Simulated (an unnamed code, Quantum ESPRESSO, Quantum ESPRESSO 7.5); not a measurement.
## 1T-GeCl2, 1 layer: capacitance across a vacuum gap

How does the Fermi level of 1T-GeCl2, 1 layer move as charge is added against a counter-electrode?

Calculated with Quantum ESPRESSO 7.5; plane-wave DFT, PBE, GBRV ultrasoft pseudopotentials (geometry by the unnamed code with PAW datasets; geometry under PBE).

## (1) The structure

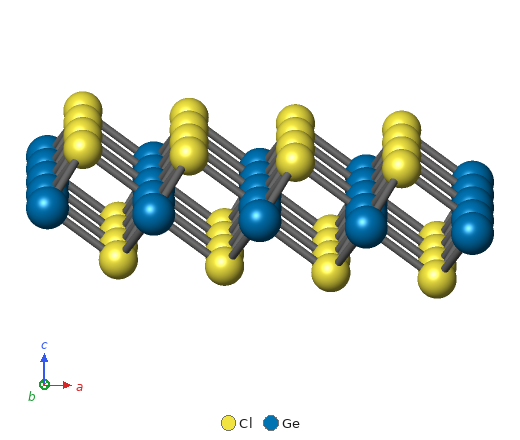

Start, viewed nearly edge on; chlorine yellow, germanium blue. 4×4×1 cells are drawn. Some periodic images of atoms are drawn too.

The cell holds 3 atoms: 2 Cl and 1 Ge. Its edges and angles: a = 3.039 Å, b = 3.039 Å, c = 18.588 Å, α = 90.0°, β = 90.0°, γ = 120.0°. It derives from GeCl2. Vacuum lies along c.

This sheet is a model structure: its symmetry is held, and its stability is not tested here.

## (2) Relaxation with the unnamed code

A relaxation in the unnamed code fixes the structure of this slab for the runs on it.

The input, input.yaml:

```yaml
crystal:
  lattice:
    - [3.03854, 0.0, 0.0]
    - [-1.51927, 2.6314528304, 0.0]
    - [0.0, 0.0, 18.5883005154]
  atoms:
    - { symbol: Cl, position: [0.6666666667, 0.3333333333, 0.4303782368] }
    - { symbol: Ge, position: [0.0, 0.0, 0.5] }
    - { symbol: Cl, position: [0.3333333333, 0.6666666667, 0.5696217632] }
kpoints:
  mp_grid: { grid: [12, 12, 1] }
hamiltonian:
  xc: pbe
scf:
  occupations: { method: fermi_dirac, width: 0.05 }
  convergence: { dr2_threshold: 1.0e-08 }
efield:
  axis: 3
  dipole_correction: true
  ramp_position: 0.97
  ramp_width: 0.04
relax:
  f_tol: 0.01
  cell: { fix: [c, alpha, beta] }
output:
  write_potential: true
  write_density: true
  volumetric_format: npy
```

The run is started by

```console
> dft run input.yaml --threads 4 --pin off --max-ram 8192MiB --backend cpu --events-out ev --progress --plain --runs-dir out
```

Numbers of over 12 decimals in the logs are rounded to 6 here.

Log:

```text
Warning: relax.cell: scf.convergence.dr2_threshold = 1e-8 eV is looser than the 3e-10 eV advised for a relaxation that steers and ends on the stress (1e-10 eV for each atom of the cell: 3). What an SCF threshold leaves in a stress goes as its square root, and in the free energy as the threshold itself, and one threshold admits the most on a small cell: [figures from the program's tests cut] Set scf.convergence.dr2_threshold to 3e-10 eV or tighter. The threshold is an SCF's pass mark: one that does not reach it within its budget of iterations ends unconverged, or closes short of it on a stop that the run arms, and scf.convergence.dr2_threshold's page says what that costs each kind of run
Engine: dft, aarch64-unknown-linux-gnu
Pseudopotentials: kind: paw
Pseudopotential: Cl, paw, valence charge 7, recommended cutoff 420 eV (normal), Cl.paw
Pseudopotential: Ge, paw, valence charge 14, recommended cutoff 420 eV (normal), Ge.paw
Functional definition: PBE
  parameter kappa = 0.804
  parameter beta = 0.066725
  exchange = pbe_x(kappa = kappa, mu = beta*pi^2/3)
  correlation = pbe_c(beta = beta)
Crystal: 3 atoms, lattice volume = 148.628 Å³
Basis set: ecut = 420 eV, 2871 PW (Γ), exchange–correlation on 48×48×250 points (8 copies of the dense FFT grid, shifted against one another)
Bands: 18, of which v1, the nominal top of the filled ones, is band 14 counted from 1 (13 counted from 0)
Symmetry: 6 space group operations
k-points: 19 of 144 (time reversal used)
Non-local potential: Cl, projectors of the file, l = 0: 2, l = 1: 2, l = 2: 2
Non-local potential: Ge, projectors of the file, l = 0: 2, l = 1: 2, l = 2: 3, l = 3: 1
PAW form: soft (Blöchl's): semilocal exchange-correlation on the pseudo side does not see the compensation charge
PAW one-centre angular grid: Cl, 110 points (default); XC on 64 Gauss nodes
PAW one-centre angular grid: Ge, 590 points (default); XC on 64 Gauss nodes
Initial density: superposition of atomic densities (neutral atoms: chi_scale 0, normalization atom), corrected by the library's trained network
Initial wavefunctions: pseudopotential atomic-orbital guess
Functional: x = pbe(κ = 0.804, μ = 0.219515), c = pbe(β = 0.066725)
SCF iter   1: F=—  HF=-6449.732860 eV  |F-HF|=—  |Δ(HF+E_count)|=         —  Δρ=5.25e-3  dr2=7.75e-2  ethr=1.77e-3  p=-0.000 e·Å  D=-3.09e-4 V/Å  ΔV_dip=0.01 eV  dr2_dipole=9.16e-7  V_vac-E_F(+/−)=1.34/1.34 eV  ⟨swp⟩=10.1  Hψ=2324  notcnv=0
efield: sawtooth ramp at fractional position 0.9700 (set: `efield.ramp_position`, or a place that a band, a saddle search or an elastic batch's reference lends), width 0.0400; the density the first Hamiltonian is built on has a dipole p = -0.000 e·Å; the dipole correction subtracts the counter field D = -3.09e-4 V/Å, which shifts the + side's vacuum level by +0.01 eV against the − side's; the planar-averaged density in the ramp window peaks in size at 3.5e-5 e/Å³
preconditioner: auto → none  [insulator: Δε(μ)=0.805 eV  Ē_g=19.138 eV  σ=0.050 eV  W_gap=1.00  n_scr=12 (ndim 8)  ℏωp=16.1 eV  f_vac=0.680  D(μ)=0.00/eV (n_scr^D=0)  ε∞_Penn≈1.7]
SCF iter   2: F=—  HF=-6449.717902 eV  |F-HF|=—  |Δ(HF+E_count)|=   1.50e-2  Δρ=3.51e-3  dr2=3.25e-2  ethr=2.77e-4  p=0.000 e·Å  D=4.38e-4 V/Å  ΔV_dip=-0.01 eV  dr2_dipole=1.29e-5  V_vac-E_F(+/−)=2.09/2.10 eV  ⟨swp⟩=4.0  Hψ=1022  notcnv=0
SCF iter   3: F=—  HF=-6449.711127 eV  |F-HF|=—  |Δ(HF+E_count)|=   6.78e-3  Δρ=1.88e-3  dr2=3.63e-3  ethr=1.16e-4  p=-0.001 e·Å  D=-1.35e-3 V/Å  ΔV_dip=0.03 eV  dr2_dipole=7.83e-5  V_vac-E_F(+/−)=1.88/1.86 eV  ⟨swp⟩=2.5  Hψ=536  notcnv=0
SCF iter   4: F=—  HF=-6449.711931 eV  |F-HF|=—  |Δ(HF+E_count)|=   8.04e-4  Δρ=9.29e-4  dr2=7.59e-3  ethr=1.30e-5  p=0.005 e·Å  D=6.43e-3 V/Å  ΔV_dip=-0.12 eV  dr2_dipole=1.96e-3  V_vac-E_F(+/−)=1.92/2.04 eV  ⟨swp⟩=3.5  Hψ=760  notcnv=0  recentre
SCF iter   5: F=—  HF=-6449.711669 eV  |F-HF|=—  |Δ(HF+E_count)|=   2.62e-4  Δρ=7.59e-4  dr2=5.07e-3  ethr=1.30e-5  p=-0.004 e·Å  D=-5.34e-3 V/Å  ΔV_dip=0.10 eV  dr2_dipole=1.32e-3  V_vac-E_F(+/−)=2.04/1.94 eV  ⟨swp⟩=2.3  Hψ=511  notcnv=0
SCF iter   6: F=—  HF=-6449.711231 eV  |F-HF|=—  |Δ(HF+E_count)|=   4.38e-4  Δρ=1.24e-4  dr2=2.16e-5  ethr=1.30e-5  p=-0.000 e·Å  D=-2.19e-4 V/Å  ΔV_dip=0.00 eV  dr2_dipole=1.98e-6  V_vac-E_F(+/−)=2.02/2.01 eV  ⟨swp⟩=1.9  Hψ=416  notcnv=0
SCF iter   7: F=—  HF=-6449.711228 eV  |F-HF|=—  |Δ(HF+E_count)|=   3.00e-6  Δρ=3.30e-5  dr2=2.94e-6  ethr=7.72e-8  p=0.000 e·Å  D=9.48e-5 V/Å  ΔV_dip=-0.00 eV  dr2_dipole=1.28e-11  V_vac-E_F(+/−)=2.02/2.03 eV  ⟨swp⟩=3.6  Hψ=768  notcnv=0
SCF iter   8: F=—  HF=-6449.711203 eV  |F-HF|=—  |Δ(HF+E_count)|=   2.41e-5  Δρ=1.12e-5  dr2=1.90e-7  ethr=1.05e-8  p=0.000 e·Å  D=3.26e-5 V/Å  ΔV_dip=-0.00 eV  dr2_dipole=2.30e-9  V_vac-E_F(+/−)=2.02/2.02 eV  ⟨swp⟩=2.0  Hψ=459  notcnv=0
SCF iter   9: F=—  HF=-6449.711203 eV  |F-HF|=—  |Δ(HF+E_count)|=   1.27e-8  Δρ=3.10e-6  dr2=1.54e-8  ethr=6.80e-10  p=0.000 e·Å  D=2.16e-5 V/Å  ΔV_dip=-0.00 eV  dr2_dipole=9.92e-10  V_vac-E_F(+/−)=2.02/2.02 eV  ⟨swp⟩=2.5  Hψ=615  notcnv=0
SCF iter  10: F=-6449.711203 eV  HF=-6449.711203 eV  |F-HF|=1.36e-10  |Δ(HF+E_count)|=  6.88e-10  Δρ=9.32e-7  dr2=8.71e-10  ethr=3.57e-11  p=-0.000 e·Å  D=-3.16e-6 V/Å  ΔV_dip=0.00 eV  dr2_dipole=1.47e-11  V_vac-E_F(+/−)=2.02/2.02 eV  ⟨swp⟩=10.2  Hψ=2523  notcnv=0
SCF 1 converged in 10 iterations: F = -6449.711203 eV  dr2 = 8.71e-10
  greatest PAW one-centre occupation: 0.999 electrons in one spin orbital (limit 2), on the Ge atom at site 1 (counted from 0), in its partial waves of l = 2
relax step   1: F+E_penalty+E_count = -6449.71120348 eV  Δ(F+E_penalty+E_count) = +0.000e0 eV  max|allowed force component| = 7.425e0 eV/Å  Δτ_max = 0.0000 Å  P = +25.429 GPa  Ω = 148.628 Å³  fix = [c, alpha, beta]  reactions: c +20.717 GPa  (10 SCF iters, accepted)
Crystal: 3 atoms, lattice volume = 163.318 Å³
Basis set: ecut = 420 eV, 3231 PW (Γ), exchange–correlation on 48×48×250 points (8 copies of the dense FFT grid, shifted against one another)
Initial density: handed on by an earlier stage of this run
Initial wavefunctions: those handed on with the density
iter 1 solved again at ethr=9.14e-4 eV; its pass at ethr=3.10e-3 eV (dr2=2.56e-1 eV) is discarded
SCF iter   1: F=—  HF=-6453.552700 eV  |F-HF|=—  |Δ(HF+E_count)|=         —  Δρ=7.70e-3  dr2=2.57e-1  ethr=9.14e-4  p=-0.000 e·Å  D=-3.13e-6 V/Å  ΔV_dip=0.00 eV  dr2_dipole=7.84e-12  V_vac-E_F(+/−)=2.76/2.76 eV  ⟨swp⟩=1.1  Hψ=2418  notcnv=0
[...]
relax step  10: F+E_penalty+E_count = -6456.28622739 eV  Δ(F+E_penalty+E_count) = -2.484e-2 eV  max|allowed force component| = 6.076e-2 eV/Å  Δτ_max = 0.0700 Å  P = -0.170 GPa  Ω = 253.048 Å³  energy of the carried Pulay correction = -1.188e-3 eV  fix = [c, alpha, beta]  reactions: c -0.113 GPa  (8 SCF iters, accepted)
relax step  11: F+E_penalty+E_count = -6456.28783602 eV  Δ(F+E_penalty+E_count) = -1.609e-3 eV  max|allowed force component| = 5.374e-2 eV/Å  Δτ_max = 0.0120 Å  P = +0.073 GPa  Ω = 249.979 Å³  energy of the carried Pulay correction = -1.053e-3 eV  fix = [c, alpha, beta]  reactions: c +0.102 GPa  (7 SCF iters, accepted)
relax step  12: F+E_penalty+E_count = -6456.28847993 eV  Δ(F+E_penalty+E_count) = -6.439e-4 eV  max|allowed force component| = 1.120e-3 eV/Å  Δτ_max = 0.0123 Å  P = -0.002 GPa  Ω = 249.724 Å³  energy of the carried Pulay correction = -1.041e-3 eV  fix = [c, alpha, beta]  reactions: c +0.004 GPa  (6 SCF iters, accepted)
Basis set: ecut = 420 eV, 4959 PW (Γ), exchange–correlation on 54×54×250 points (8 copies of the dense FFT grid, shifted against one another)
iter 1 solved again at ethr=3.95e-7 eV; its pass at ethr=3.10e-3 eV (dr2=1.11e-4 eV) is discarded
SCF iter   1: F=—  HF=-6456.257328 eV  |F-HF|=—  |Δ(HF+E_count)|=         —  Δρ=8.11e-4  dr2=5.11e-5  ethr=3.95e-7  p=-0.000 e·Å  D=-3.74e-7 V/Å  ΔV_dip=0.00 eV  dr2_dipole=1.71e-9  V_vac-E_F(+/−)=5.66/5.66 eV  ⟨swp⟩=3.1  Hψ=2859  notcnv=0
efield: sawtooth ramp at fractional position 0.9700 (set: `efield.ramp_position`, or a place that a band, a saddle search or an elastic batch's reference lends), width 0.0400; the density the first Hamiltonian is built on has a dipole p = -0.000 e·Å; the dipole correction subtracts the counter field D = -3.74e-7 V/Å, which shifts the + side's vacuum level by +0.00 eV against the − side's; the planar-averaged density in the ramp window peaks in size at 8.3e-6 e/Å³
preconditioner: auto → Resta (q_TF=auto, 1.895 Å⁻¹)  ε∞=1.9  [insulator: Δε(μ)=2.620 eV  Ē_g=10.327 eV  σ=0.050 eV  W_gap=1.00  n_scr=28 (ndim 8)  ℏωp=10.0 eV  f_vac=0.673  D(μ)=0.00/eV (n_scr^D=0)  ε∞_Penn≈1.9  vacuum switching on, ρ_ref=7.7e-3 e/Å³]
SCF iter   2: F=—  HF=-6456.279376 eV  |F-HF|=—  |Δ(HF+E_count)|=   2.20e-2  Δρ=4.08e-4  dr2=1.52e-5  ethr=1.82e-7  p=-0.000 e·Å  D=-1.38e-5 V/Å  ΔV_dip=0.00 eV  dr2_dipole=1.70e-9  V_vac-E_F(+/−)=5.67/5.67 eV  ⟨swp⟩=2.2  Hψ=592  notcnv=0
SCF iter   3: F=—  HF=-6456.287417 eV  |F-HF|=—  |Δ(HF+E_count)|=   8.04e-3  Δρ=1.68e-4  dr2=2.21e-6  ethr=5.44e-8  p=0.000 e·Å  D=1.89e-6 V/Å  ΔV_dip=-0.00 eV  dr2_dipole=2.98e-9  V_vac-E_F(+/−)=5.66/5.66 eV  ⟨swp⟩=2.2  Hψ=584  notcnv=0
SCF iter   4: F=—  HF=-6456.289508 eV  |F-HF|=—  |Δ(HF+E_count)|=   2.09e-3  Δρ=1.57e-5  dr2=1.72e-7  ethr=7.88e-9  p=-0.000 e·Å  D=-3.03e-5 V/Å  ΔV_dip=0.00 eV  dr2_dipole=2.09e-8  V_vac-E_F(+/−)=5.66/5.66 eV  ⟨swp⟩=3.2  Hψ=820  notcnv=0
SCF iter   5: F=—  HF=-6456.289543 eV  |F-HF|=—  |Δ(HF+E_count)|=   3.45e-5  Δρ=6.01e-6  dr2=3.67e-7  ethr=6.15e-10  p=0.000 e·Å  D=3.72e-5 V/Å  ΔV_dip=-0.00 eV  dr2_dipole=7.52e-8  V_vac-E_F(+/−)=5.66/5.66 eV  ⟨swp⟩=2.1  Hψ=620  notcnv=0
SCF iter   6: F=—  HF=-6456.289544 eV  |F-HF|=—  |Δ(HF+E_count)|=   1.03e-6  Δρ=1.81e-6  dr2=2.54e-8  ethr=6.15e-10  p=-0.000 e·Å  D=-1.80e-5 V/Å  ΔV_dip=0.00 eV  dr2_dipole=4.58e-9  V_vac-E_F(+/−)=5.66/5.66 eV  ⟨swp⟩=2.1  Hψ=430  notcnv=0
SCF iter   7: F=-6456.289544 eV  HF=-6456.289544 eV  |F-HF|=1.02e-8  |Δ(HF+E_count)|=   1.97e-8  Δρ=5.29e-7  dr2=1.11e-9  ethr=3.57e-11  p=-0.000 e·Å  D=-7.39e-6 V/Å  ΔV_dip=0.00 eV  dr2_dipole=7.06e-12  V_vac-E_F(+/−)=5.66/5.66 eV  ⟨swp⟩=10.8  Hψ=2288  notcnv=0
SCF 13 converged in 7 iterations: F = -6456.289544 eV  dr2 = 1.11e-9
relax step  13: F+E_penalty+E_count = -6456.28954401 eV  Δ(F+E_penalty+E_count) = -1.064e-3 eV  max|allowed force component| = 9.021e-4 eV/Å  Δτ_max = 0.0000 Å  P = +0.002 GPa  Ω = 249.724 Å³  fix = [c, alpha, beta]  reactions: c +0.002 GPa  stress off target by 2.47e-3 GPa on what of the cell is left free  SCF on the basis re-selected at this cell (its energy is not comparable with the rows above)  (7 SCF iters)
basis re-selected at this cell: Δ(F+E_penalty+E_count) = -1.064e-3 eV, ΔP = +0.004 GPa vs the last step (what re-selecting the basis moved, of the pressure what is left beyond the Pulay correction that the steps carried, after the strain that the cell walked since its last selection, with what the two solves' SCF thresholds leave and, on support functions, any second-order correction that the steps lacked; it is no measure of the basis error at this ecutwfc). The dense FFT grid was sized anew with the basis: this SCF ran on 27×27×125 points, the steps before it on 25×25×125, so part of this shift can come from that change (see relax.cell in the input reference). [rest of the remark cut]
WARN: The input density's exchange-correlation potential varies sharply where the density is thin. Do not read a vacuum level from v_tot or v_xc, or from such a field of the output density. On a cell that repeats whose density bears no net charge and no dipole along the vacuum's axis use v_es (v_loc + v_h of the components); under efield.dipole_correction with no amplitude use v_es + v_field, which holds any external [...]
SCF converged after 7 iterations
Free energy (F): -6456.289544 eV
Harris-Foulkes:  -6456.289544 eV  (|F-HF|=1.02e-8)
Internal energy: -6456.289544 eV  (E = F + TS)
E sigma→0 (E₀):  -6456.289544 eV
Fermi energy:    -2.543080 eV
Dipole field:    D = -0.000004 V/Å  (p = -0.000006 e·Å, saw-weighted, corrected)
Work function:   Φ+ = 5.6632 eV   Φ− = 5.6632 eV
Levels:          The Fermi level and band energies are counted from a zero that moves with the ramp; work functions are not
--- Per-component energies (eV) ---
  E_band       = -441.830560
  E_kinetic    = 428.135763
  E_local      = -13090.605508  (includes V_loc(G=0)·N_el)
  E_nonlocal   = 468.156038
  E_hartree    = 6174.714639
  E_xc         = -288.241773
  E_vxc        = -306.060659  (∫ρ·V_xc dr)
  E_paw        = -3329.785786  (= ΣΔE_a)
  E_vpaw       = -290.885202  (= ΣTr[D̂ρ^β])
  E_aug_tail   = 0.000499  (compensation charges beyond the density's cutoff)
  E_efield     = 0.000000  (sawtooth field / dipole correction)
  E_vefield    = 0.000022  (∫n·V_field dr)
  E_ewald      = 3181.336584
  E_smearing   = -0.000000  (= −TS)
  E_closure    = -0.000000  (closes the sum)
  Σ components = -6456.289544   (vs F -6456.289544, Δ=0.00e0)
--- Forces (eV/Å), atoms counted from 1 ---
  atom   1  Cl     0.00000000     0.00000000    -0.00088095
  atom   2  Ge     0.00000000     0.00000000    -0.00002092
  atom   3  Cl    -0.00000000    -0.00000000     0.00090227
  max |Σ_I F_I| component: 4.04e-7 eV/Å
--- Stress (GPa, compression-positive) ---
        0.002474       0.000000       0.000000
        0.000000       0.002474       0.000000
       -0.000000       0.000000       0.001758
  P = ⅓ Tr σ = 0.0022 GPa (0.022 kbar)
--- Band table (eV; the first three rows and the last of 19) ---
  k-point 0: bands = [... 10 lower, -5.6058, -5.6058, -5.5605, -4.5592, -1.2970, 0.1210, 0.1210, 2.6111]
  k-point 1: bands = [... 10 lower, -5.6949, -5.5515, -5.5240, -4.3716, -1.0870, 0.0597, 0.1941, 2.7356]
  k-point 2: bands = [... 10 lower, -5.9700, -5.5422, -5.4829, -4.1323, -0.6950, 0.1056, 0.3794, 3.0153]
  k-point 18: bands = [... 10 lower, -6.9655, -5.6184, -5.6184, -3.9144, 0.7392, 0.7392, 1.0918, 4.7986]
--- Relaxed structure (11 steps of the walk, 11 accepted, 2 SCFs on fresh bases) ---
  F+E_penalty+E_count = -6456.28954401 eV   max|allowed force component| = 9.021e-4 eV/Å   (the final SCF, on the basis selected at the relaxed cell)
  cell:  # Å, volume = 249.7244 Å³
    - [3.938631, 0, 0]
    - [-1.969316, 3.410955, 0]
    - [0, 0, 18.5883005154]
  atoms:
    - { symbol: Cl, position: [0.666667, 0.333333, 0.420885] }
    - { symbol: Ge, position: [0, 0, 0.500000] }
    - { symbol: Cl, position: [0.333333, 0.666667, 0.579115] }
```

Elapsed: 17 s, on 4 threads of Arm Neoverse V2, shared host; peak memory 0.51 GiB.

The steps of the relaxation:

```csv
step,energy less that of the first step (eV),largest force component (eV/Å),pressure (GPa),volume (Å³)
1,0.0000,7.4251,25.43,148.63
2,-3.7983,3.9071,13.34,163.32
3,-5.6305,1.0937,5.21,178.80
4,-6.1129,0.3680,2.47,195.03
5,-6.3264,0.0633,0.75,212.09
6,-6.3596,0.0038,-0.14,223.50
7,-6.3599,0.0002,-0.06,222.50
8*,-6.4890,0.0003,0.76,222.50
9,-6.5502,0.0145,0.37,234.03
10,-6.5750,0.0608,-0.17,253.05
11,-6.5766,0.0537,0.07,249.98
12,-6.5773,0.0011,0.00,249.72
13*,-6.5783,0.0009,0.00,249.72
```

Relaxation steps marked * repeat the geometry before them on a plane-wave basis chosen anew for their cell, so energy and pressure can jump there.

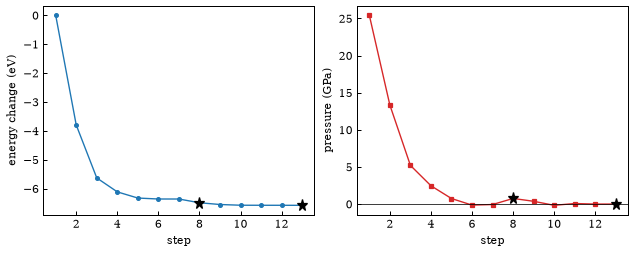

Energy and pressure along the relaxation. Stars mark steps on a basis chosen anew.

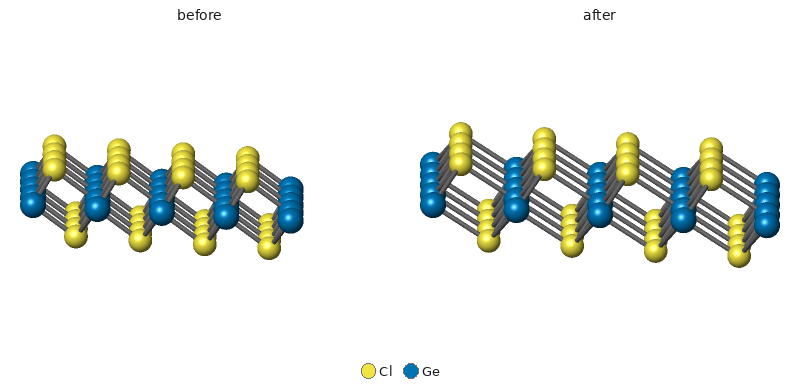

The structure before and after the relaxation, drawn at the same scale.

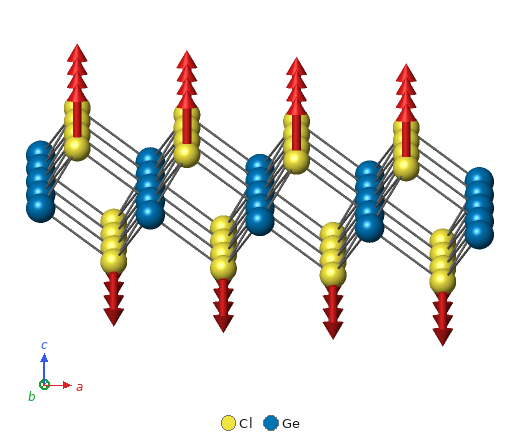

Displacements in the relaxation, exaggerated, measured against the changing cell; the longest in the cell stands for 0.18 Å. 4×4×1 cells are drawn. Some periodic images of atoms are drawn too.

```csv
cell as run,before,after,change
a (Å),3.039,3.939,+29.6 %
b (Å),3.039,3.939,+29.6 %
```

The atoms that moved most (Å, along periodic axes as changes of fractional coordinates times the final cell, across vacuum about the mean position):

```csv
atom,dx,dy,dz,length
Cl1,0.000,0.000,-0.176,0.176
Cl3,0.000,0.000,0.176,0.176
```

Final coordinates:

```cif
data_structure
_symmetry_space_group_name_H-M 'P 1'
_symmetry_Int_Tables_number 1
_cell_length_a 3.9386
_cell_length_b 3.9386
_cell_length_c 18.5883
_cell_angle_alpha 90.000
_cell_angle_beta 90.000
_cell_angle_gamma 120.000
_cell_volume 249.72
loop_
_atom_site_label
_atom_site_type_symbol
_atom_site_fract_x
_atom_site_fract_y
_atom_site_fract_z
_atom_site_occupancy
Cl1 Cl 0.66667 0.33333 0.42089 1
Ge2 Ge 0.00000 0.00000 0.50000 1
Cl3 Cl 0.33333 0.66667 0.57911 1
```

Read from the output:

```
free energy                                                      : -6456.2895 eV
Fermi energy                                                     : -2.543 eV
gap by band count                                                : 2.617 eV
symmetry operations                                              : 6
dipole along the normal                                          : -5.78e-6 e·Å
vacuum level at the upper face over a Fermi level inside the gap : 5.663 eV
vacuum level at the lower face over a Fermi level inside the gap : 5.663 eV
```

(Continued in part 2 of 5.)

[Logs are printed without paths, hosts, clocks, repeated set-up lines and the standing remarks that a program may print on its own settings, such as how far it seeks lower states.]

[Hosts, paths, dates, database ids (printed as entryN), source tags and the programs' standing remarks are cut or masked in the printed files.]

[Maps of the electrostatic potential energy from the unnamed code leave out the sawtooth potential of an applied field or a dipole correction, so their vacuum need not be flat; planar profiles and work functions include it.]
